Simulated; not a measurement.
```cif
data_structure
_symmetry_space_group_name_H-M 'P 1'
_symmetry_Int_Tables_number 1
_cell_length_a 5.0057
_cell_length_b 5.0057
_cell_length_c 5.8755
_cell_angle_alpha 90.000
_cell_angle_beta 90.000
_cell_angle_gamma 120.000
_cell_volume 127.50
loop_
_atom_site_label
_atom_site_type_symbol
_atom_site_fract_x
_atom_site_fract_y
_atom_site_fract_z
_atom_site_occupancy
Ca1 Ca 0.33333 0.66667 0.25000 1
Ca2 Ca 0.66667 0.33333 0.75000 1
Se1 Se 0.66667 0.33333 0.25000 1
Se2 Se 0.33333 0.66667 0.75000 1
```

Space group P6₃/mmc; started from the h-MgO (five-fold) prototype, which need not be the ambient phase; computed pressure about −3 GPa in this cell.

Theory: DFT, LDA, plane waves, PAW.

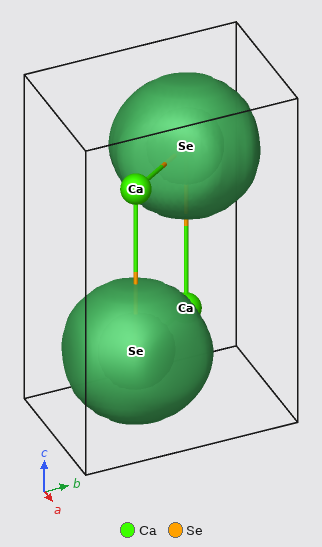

CaSe. Isosurface of the electron localisation function at 0.75 (green), seen slightly off an axis. Core shells and regions of very low density are left out. Sticks mark near contacts.

Core electrons are frozen (PAW), and the valence fields are smoothed inside the atomic spheres.

### Where are the electrons localised?

At this value the surface marks out two regions wrapped around Se (the valence shell of each), counted in one cell of 4 atoms. Regions shared between cells count once. Profiles from the grid: Ca–Se (2.89 Å): the ELF is about 0.40 at the midpoint (a largely ionic contact). Ca–Se (2.94 Å): the ELF is about 0.35 at the midpoint: a closed-shell, largely ionic contact.

### Does the calculation give a band gap?

It is gapped, with a Kohn–Sham gap of 2.3 eV on the k-point mesh (the band edges may lie off the mesh, which would make the gap smaller).

The LDA single point behind this (4 atoms in its input) needed 3.6 s on 2 threads of Arm Neoverse V1, with a peak memory of 0.38 GiB. The command was `dft run input.yaml --threads 2 --pin off --max-ram 2211MiB --backend cpu --events-out ev --progress --plain --runs-dir out`. The host was shared, so the time is rough. The program was a development build.
